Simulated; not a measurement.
## Electronic structure of CaSi in real space

The calculation's input:

```
crystal:
  lattice:
    - [0.0, 3.58094202, 3.58094202]
    - [3.58094202, 0.0, 3.58094202]
    - [3.58094202, 3.58094202, 0.0]
  atoms:
    - { symbol: Ca, position: [0.0, 0.0, 0.0] }
    - { symbol: Ca, position: [0.25, 0.25, 0.25] }
    - { symbol: Si, position: [0.5, 0.5, 0.5] }
    - { symbol: Si, position: [0.75, 0.75, 0.75] }
basis:
  ecutwfc: 420
kpoints:
  mp_grid: { grid: [12, 12, 12] }
hamiltonian:
  xc: pbe
scf:
  occupations: { method: gaussian, width: 0.1 }
output:
  forces: true
  stress: true
  eigenvalues: true
  write_density: true
  write_potential: true
  elf: true
  volumetric_format: npy
relax:
  adjacent_minimum: "off"
  f_tol: 0.01
  max_steps: 80
  cell: { stress_tol: 0.05 }
```

Run with:

```sh
dft run input.yaml --threads 1 --pin off --max-ram 2048MiB --backend cpu --events-out ev --progress --plain --runs-dir out
```

Below, planes, directions and counts refer to the conventional cell (a = 7.19 Å, b = 7.19 Å, c = 7.19 Å, α = 90.00°, β = 90.00°, γ = 90.00°).

The fields are those of the relaxed geometry.

Space group Fd-3m; a structure generated by program, which may or may not match a known phase.

Theory: DFT PBE, scalar-relativistic, plane waves, PAW.

Core electrons are frozen (PAW), and the valence fields are smoothed inside the atomic spheres.

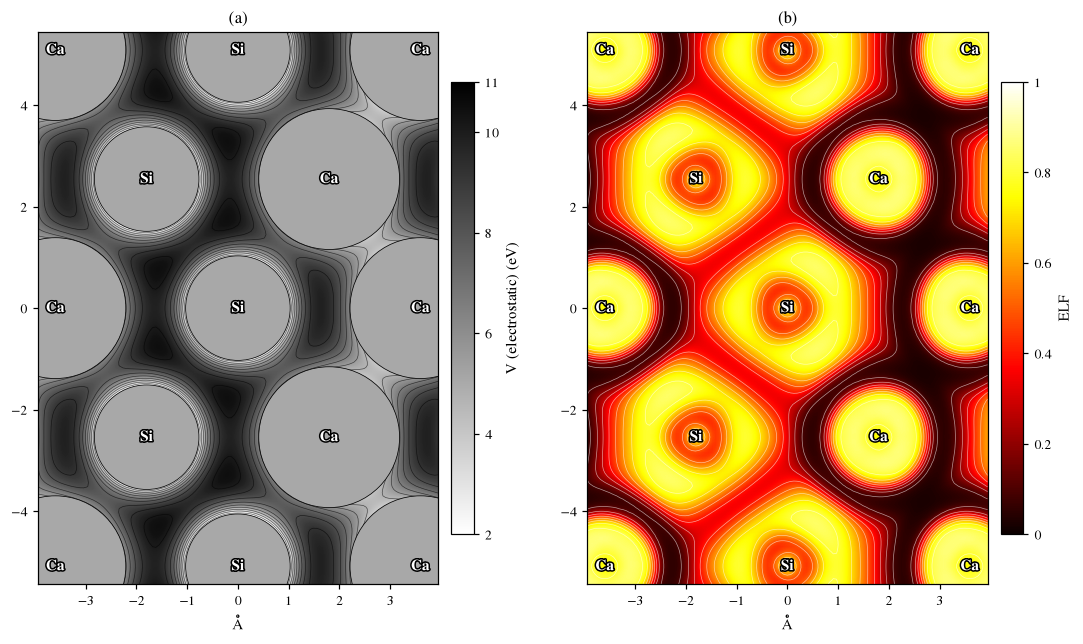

Figure 1. (a) electrostatic potential energy of an electron; (b) electron localisation function on the (110) plane of the conventional cell. Grey discs cover the atomic cores in the potential map.

What does the map show?

Answer. The plane passes through Ca and Si nuclei. Ca–Si (3.12 Å): the ELF peaks at about 0.85 in the valence shell of Si, 1.0 Å from its nucleus, and is about 0.40 at the midpoint. Ca–Si (3.60 Å): the ELF peaks at about 0.80 in the valence shell of Si, 1.0 Å from its nucleus, and drops to about 0.05 between the two atoms. The features right at Ca lie inside the PAW spheres, where the map follows smoothed inner orbitals and isn't to be read closely. Outside the cores the potential energy rises away from the atoms and is highest about 1.8 Å from the nearest atoms; its zero is arbitrary.

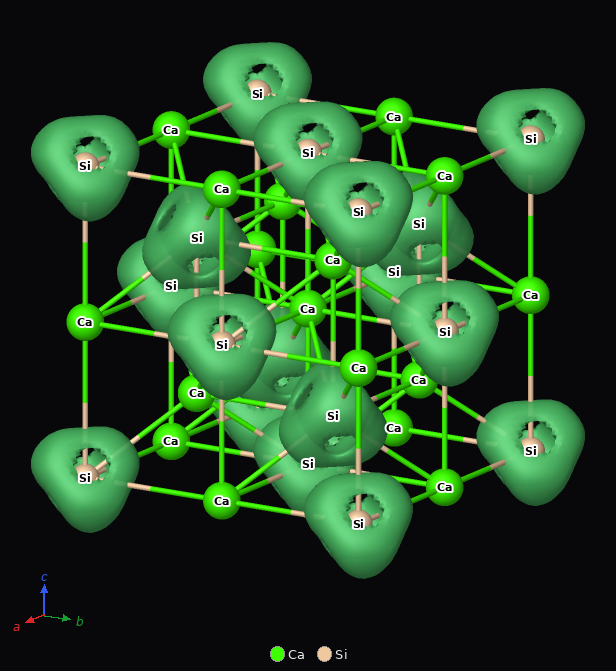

Figure 2. Isosurface of the electron localisation function at 0.75 (green), seen at an oblique angle. Core shells and regions of very low density are left out. Sticks mark near contacts.

Identify the bonds, lone pairs and shells in this picture.

Answer. The ELF exceeds this value in eight regions wrapped around Si (the valence shell of each), counted in one cell of 16 atoms. Any copies at cell faces, edges or corners count once.

Does the calculation give a band gap?

Answer. It has no gap at the Fermi level at this level of theory.

The PBE cell relaxation behind this (4 atoms in its input) took 19 s of wall time on one thread of Arm Neoverse V2, with a peak memory of 0.41 GiB. The host was shared with other jobs. The program was a development build.
